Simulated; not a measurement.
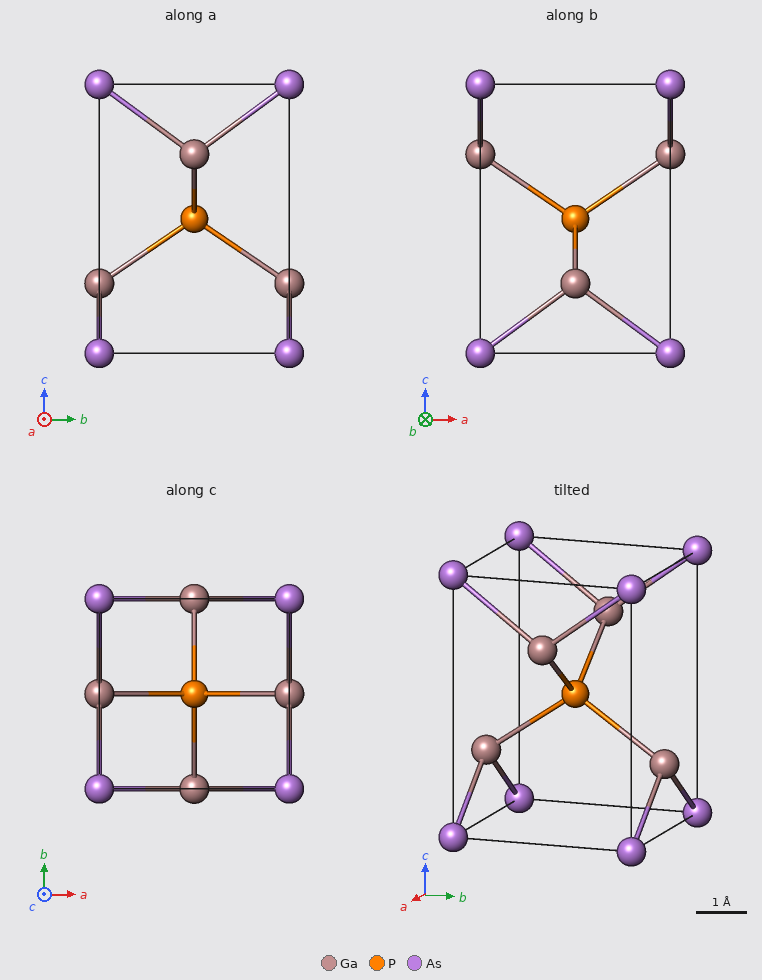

Ball-and-stick model, viewed along the a axis, along the b axis, along the c axis and slightly off an axis. The frame is the conventional unit cell; atoms at its boundary are shown with their periodic copies.

Lattice parameters: a = 3.810 Å, b = 3.810 Å, c = 5.391 Å, α = 90.00°, β = 90.00°, γ = 90.00°.

> From the views, write a table of Wyckoff sites, with free fractional coordinates to two decimals.

Space group P-4m2 (No. 115).
```json
{"atom": "Ga", "site": "2g", "x": "0.00", "y": "0.50", "z": "0.74"}
{"atom": "P", "site": "1c", "x": "0.50", "y": "0.50", "z": "0.50"}
{"atom": "As", "site": "1a", "x": "0.00", "y": "0.00", "z": "0.00"}
```

Origin of the cell: a structure type filled with these elements by a generator (whether the compound takes this form wasn't checked). The cell was then strained or its atoms displaced on purpose. It was relaxed at fixed volume with DFT PBE, scalar-relativistic, plane waves, PAW.

At this level of theory the cell isn't at rest (compressed, at 12 GPa), so its distances can differ from those at equilibrium, the more so the softer the solid.

Timing: the PBE fixed-volume relaxation behind this (4 atoms in its input) needed 41 s of wall time on one thread of AMD EPYC 7R43 (Zen 3), with a peak memory of 0.45 GiB. The command was `dft run input.yaml --threads 1 --pin off --max-ram 2560MiB --backend cpu --events-out ev --progress --plain --runs-dir out`. The host was shared with other jobs. The program was a development build.
